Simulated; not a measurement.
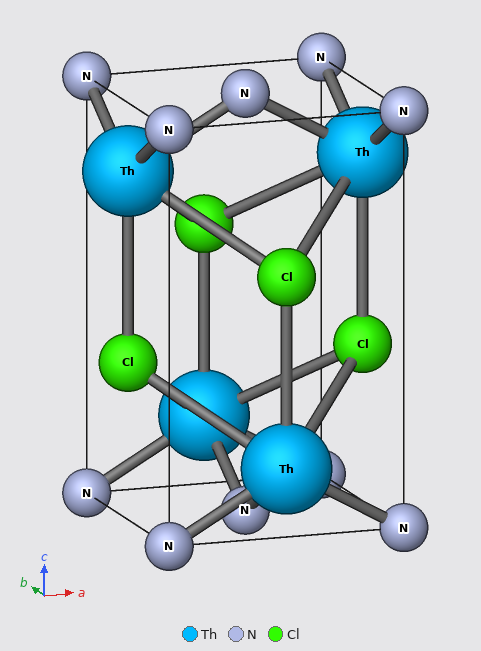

Structure drawing (ball-and-stick), viewed slightly off an axis. The conventional unit cell is drawn as a box.

ThNCl, PbFCl type, space group P4/nmm (No. 129), a = 4.095 Å, b = 4.095 Å, c = 7.049 Å, α = 90.00°, β = 90.00°, γ = 90.00°. Source of the structure: a structure type filled with these elements by a generator (whether the compound takes this form wasn't checked). Earlier steps of the study may have refined or changed the cell and positions. An electronic-structure calculation with the program was run on it.

This one geometry was computed with an electronic-structure code (DFT, plane waves, PAW) at five levels of theory: LDA, HSE06, PBEsol, PBE with spin-orbit coupling and r2SCAN.

> Which level gives the highest pressure at this volume, and what does that say about its equilibrium volume?

Highest: PBE with spin-orbit coupling (-0.3 GPa) and r2SCAN (-0.7 GPa), which points to the largest equilibrium volume. Lowest, with the smallest volume: LDA (-6.7 GPa). Levels within 0.5 GPa of each other can't be told apart.

> How does the band gap change with the level of theory?

LDA: a gap of 2.39 eV on the k-mesh; PBEsol: a gap of 2.43 eV on the k-mesh; PBE with spin-orbit coupling: a gap of 2.51 eV on the k-mesh; r2SCAN: a gap of 2.86 eV on the k-mesh; HSE06: a gap of 3.70 eV on the k-mesh.

> Collect the results in a table.

| level | cutoff (eV) | k-mesh of the run's cell | gap (eV) | pressure (GPa) |
| --- | --- | --- | --- | --- |
| LDA | 420 | 6×6×4 | 2.39 | -6.7 |
| HSE06 | 420 | 4×4×4 | 3.70 | -2.1 |
| PBEsol | 420 | 6×6×4 | 2.43 | -4.3 |
| PBE with spin-orbit coupling | 420 | 6×6×4 | 2.51 | -0.3 |
| r2SCAN | 500 | 6×6×4 | 2.86 | -0.7 |

Gaps are taken on the k-mesh, the band path or extra points of each run.

Wall-clock times with 6 atoms in the input: LDA single point, 3.4 s; PBEsol single point, 3.9 s; r2SCAN single point, 5.7 s; PBE single point with spin-orbit coupling, 19 s; HSE06 single point, 77 s. They ran on 4 threads (processor not recorded). The times give a sense of scale, and aren't a controlled comparison. The program was a development build.
